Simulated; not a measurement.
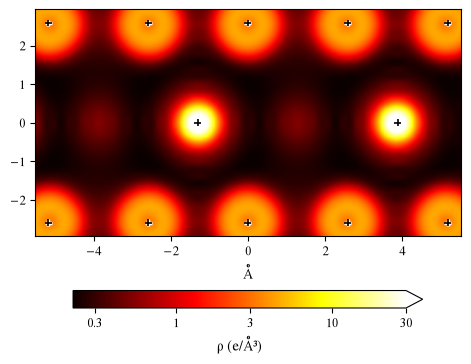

The valence electron density on a plane through atoms (crosses mark nuclei in the plane).

The calculation used DFT PBE, scalar-relativistic, plane waves, PAW.

Candidates:
A. SiC, a = 3.10 Å, b = 3.10 Å, c = 10.91 Å, α = 90.00°, β = 90.00°, γ = 120.00°. Space group R3m; a structure generated by program, which may or may not match a known phase.
B. Ta$_{3}$Ge, a = 5.17 Å, b = 5.17 Å, c = 5.17 Å, α = 90.00°, β = 90.00°, γ = 90.00°. Space group Pm-3n; a structure generated by program, which may or may not match a known phase.
C. Mo$_{3}$WSe$_{8}$, a = 3.32 Å, b = 3.32 Å, c = 30.33 Å, α = 90.00°, β = 90.00°, γ = 120.00°. Space group P-6m2; a structure generated by program, which may or may not match a known phase; computed without spin polarisation.

Q: Which candidate gave the map?

A: Candidate B: Ta$_{3}$Ge on the (100) plane of the conventional cell, which holds Ta and Ge. Ta–Ta (2.59 Å): ρ is about 0.52 e/Å³ halfway. Ta–Ge (2.89 Å): the density is about 0.25 e/Å³ at the midpoint.

Run times: 3 timed runs behind this (PBE single point; inputs of 2 to 12 atoms) took 36 s to 2.8 min of wall time each, on 1 to 4 threads of Arm Neoverse V2. The hosts were shared, so the times are rough. The program was a development build.
